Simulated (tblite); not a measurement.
# Single-point calculation, with input and output: CaBr2

The run: single-point calculation of CaBr2 (6 atoms in the cell). Method and program: GFN1-xTB tight binding on a periodic cluster of cells at the zone centre (tblite 0.8.0).

The structure was built on a prototype by a generator. The geometry comes from this level: r2scan-rvv10 (a point of a series of volumes). It belongs to a series of runs on one base structure; here: volume -12%.

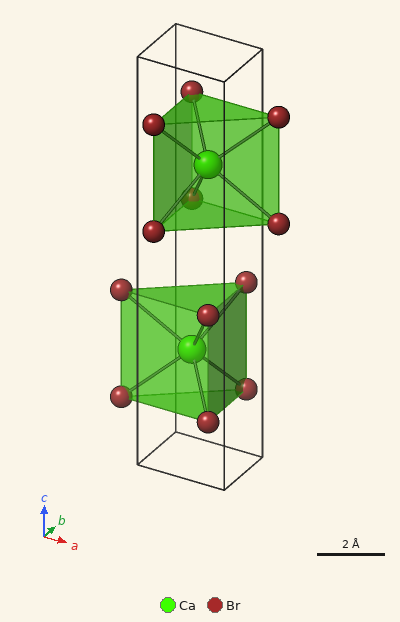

**Figure 1.** The structure (polyhedral view of the cell of the calculation, seen slightly off an axis; polyhedra are completed across the faces of the cell). An atom can appear more than once, as a periodic image.

Key numbers

```csv
quantity,value
outcome,converged
space group (tolerance 0.01 Å),P6₃/mmc (194)
electrons treated,32
total energy,−464.4680 eV
band gap,2.44 eV
pressure,3.22 GPa
hardware,"1 thread of Arm Neoverse V2, 24 GiB of memory available, shared host"
wall time,3.1 s
peak memory,0.12 GiB
```

Input file
```python
import json
from ase import Atoms
from ase.build import make_supercell
from ase.units import Bohr, GPa, Hartree
from tblite.interface import Calculator

atoms = Atoms(['Ca', 'Ca', 'Br', 'Br', 'Br', 'Br'],
              cell=[[3.87754614, 0.0, 0.0], [-1.93877307, 3.35805346, 0.0], [0.0, 0.0, 12.8293019]],
              scaled_positions=[[0.333333333, 0.666666667, 0.25], [0.666666667, 0.333333333, 0.75], [0.666666667, 0.333333333, 0.380823226], [0.666666667, 0.333333333, 0.119176774], [0.333333333, 0.666666667, 0.880823226], [0.333333333, 0.666666667, 0.619176774]],
              pbc=True)
cluster = make_supercell(atoms, [[3, 0, 0], [0, 3, 0], [0, 0, 1]])
calc = Calculator('GFN1-xTB', cluster.numbers, cluster.positions / Bohr, lattice=cluster.cell[:] / Bohr, periodic=cluster.pbc)
calc.set('temperature', 0.02 / Hartree)
calc.set('max-iter', 150)
res = calc.singlepoint()
levels = res.get('orbital-energies') * Hartree
nv = round(res.get('orbital-occupations').sum() / 2)
cells = len(cluster) // len(atoms)
out = {'energy_per_cell': res.get('energy') * Hartree / cells, 'homo': levels[nv - 1], 'lumo': levels[nv],
       'stress': (-res.get('virial') * Hartree / cluster.get_volume() / GPa).tolist(), 'charges': res.get('charges')[:len(atoms)].tolist(), 'electrons': 2 * nv / cells}
json.dump(out, open('results.json', 'w'))
for key, value in out.items():
    print(key, value)
```

Launched with:
```bash
python run.py
```

Output
```
------------------------------------------------------------
  cycle        total energy    energy error   density error
------------------------------------------------------------
      1     -141.8531993070  -1.4182416E+02   7.0093043E-01
      2     -80.30204007428   6.1551159E+01   1.7488751E+00
      3     -153.3536234450  -7.3051583E+01   3.4731172E-01
      4     -150.0932746334   3.2603488E+00   2.8497815E-01
      5     -153.0098337561  -2.9165591E+00   1.2693582E-01
      6     -153.3729717832  -3.6313803E-01   7.1599130E-02
      7     -153.5992245685  -2.2625279E-01   2.3201824E-02
      8     -153.6085172079  -9.2926394E-03   1.7846709E-02
      9     -153.6177875317  -9.2703238E-03   7.9983672E-03
     10     -153.6199000613  -2.1125295E-03   1.4280749E-03
     11     -153.6199653097  -6.5248454E-05   1.5253097E-04
     12     -153.6199660095  -6.9975334E-07   1.0238942E-05
------------------------------------------------------------

 total:                                   2.595 sec
energy_per_cell -464.46802179268667
homo -14.208253307356658
lumo -11.766148698906214
stress [[2.4153258241026085, -0.0006383689541742815, 7.744341854958858e-06], [-0.000638368954174291, 2.4145887222427556, -4.471197837543127e-06], [7.744341854849063e-06, -4.47119783734044e-06, 4.826006084305368]]
charges [0.09829845243127622, 0.09829845243128621, -0.04914601421799161, -0.049145727529971546, -0.049145727529956496, -0.04914601421797946]
electrons 32.0
```
